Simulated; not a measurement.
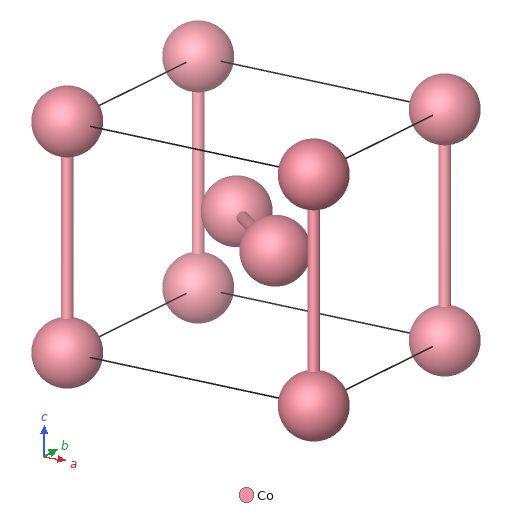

System: Co, space group P6/mmm (No. 191). The picture shows the conventional cell.

Starting cell:
```
CELL_PARAMETERS angstrom
3.85899 0.00000 0.00000
-1.92949 3.34198 0.00000
0.00000 0.00000 2.36612
ATOMIC_POSITIONS crystal
Co 0.00000 0.00000 0.00000
Co 0.33333 0.66667 0.50000
Co 0.66667 0.33333 0.50000
```

How it was computed, with an electronic-structure code: plane-wave DFT, scalar-relativistic PAW made under PBE with cores redone for the functional, no dispersion; the given relaxed cell is scaled uniformly, energy at zero smearing counts from the unscaled cell, pressure at the given Fermi-Dirac smearing is positive in compression. Level: r2SCAN, no spin polarisation.

```json
{"setting": "wave cutoff", "value": "500 eV"}
{"setting": "smearing width", "value": "0.1 eV"}
{"setting": "k mesh", "value": "11×11×15"}
```

V(given) is 10.17 Å³/atom.

Predict the energy change per atom and pressure against V/V(given). The V/V(given) takes the values 0.88, 0.92, 0.96, 1.00, 1.04, 1.08, 1.12.

A third-order Birch–Murnaghan fit gives V0 = 10.14 Å³/atom, B0 = 273 GPa and B′ = 4.7. The energy change per atom is 150 meV at V/V(given) 0.88 and 106 meV at 1.12; the lowest computed point is at V/V(given) 1.00 (0 meV), and no other minimum shows. The pressure falls from 46.47 GPa at V/V(given) 0.88 to −23.35 GPa at 1.12, and changes sign near 1.00.

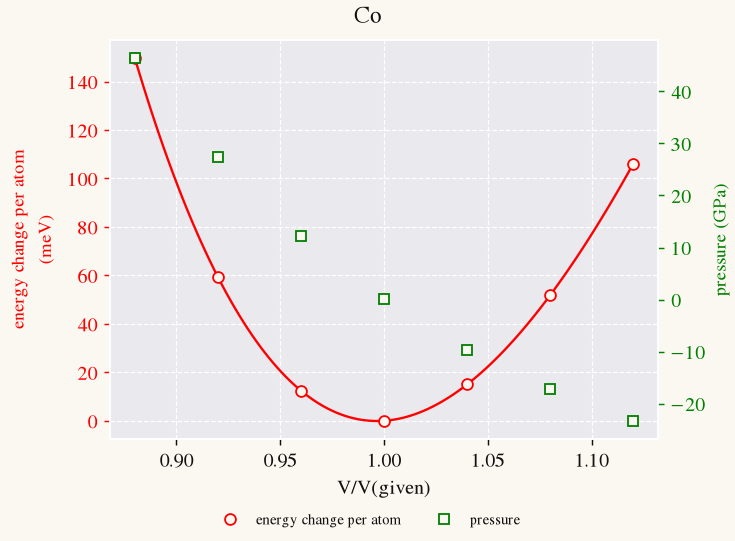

Note: held non-magnetic: a magnetic state may lie lower.

Time and hardware: 7 timed runs behind this (r2SCAN equation of state; inputs of 3 atoms) took 20 to 44 s of wall time each (median 33 s), on one thread of Intel Xeon Platinum 8259CL (Skylake/Cascade Lake). Launch command: `dft run input.yaml --threads 1 --pin off --max-ram 3584MiB --backend cpu --events-out ev --progress --plain --runs-dir out`. The hosts were shared with other jobs. The program was a development build.
